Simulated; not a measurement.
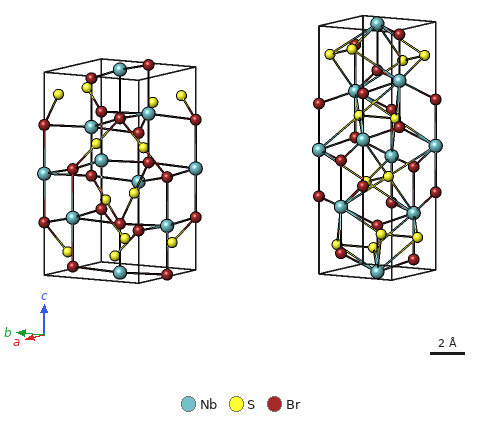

Two geometries of crystalline NbS$_{2}$Br$_{2}$ (built on the BaAg2O2-141 type type), drawn at one scale. One is the start of a relaxation, the other its converged end. A ball-and-stick model of the conventional cell (2 times the calculation's cell), seen from a free direction. Lengths and directions refer to the drawn axes.

Theory: DFT, PBEsol, plane waves, PAW. Settings: plane-wave cutoff 420 eV; k-point mesh 4 × 4 × 4; occupations fermi dirac; smearing width 0.03 eV; no spin polarisation; cell and atoms relaxed; force threshold 0.01 eV/Å; at most 120 steps.

Question: Which one is relaxed?

Answer: The right one is the relaxed one. Over 12 accepted moves (15 points after the start) the energy falls by 9.765 eV per cell of the calculation. The largest force component goes from 2.4 to under 0.0001 eV/Å. Pressure: −3.24 GPa at the start and 0.00 GPa at the end. The line search rejected the trial step at point 8 of the run, counted from 0. At 2 points the geometry stayed and the basis and grid were re-selected for the new cell (energy shift of 24.1 meV per cell of the calculation at most each time). The largest moves relative to the cell, 0.79 Å, are those of Br atoms. Nb and S stay in place. The drawn cell changes as follows: a = b 6.543 → 5.044 Å (−22.9 %), c 12.163 → 14.868 Å (+22.2 %); the volume changes by −27.3 %. Some distances before and after: Br–Br 4.307 → 3.123 Å, Br–S 3.917 → 2.966 Å, Br–S 2.316 → 3.067 Å, S–S 3.271 → 2.522 Å. Bonds break: Br–S (2.32 → 3.07 Å). Among the angles between lasting bonds that change: Nb–Br–Nb 175.8° → 139.2°, Br–Nb–Br 175.8° → 139.2°, Br–Nb–Br 92.1° → 110.4°. The space group stays I4_1/amd (No. 141). Cost: 120 s on 4 threads of Intel(R) Xeon(R) Processor @ 2.50GHz (Skylake/Cascade Lake), on a shared host, peak memory 0.8 GiB.
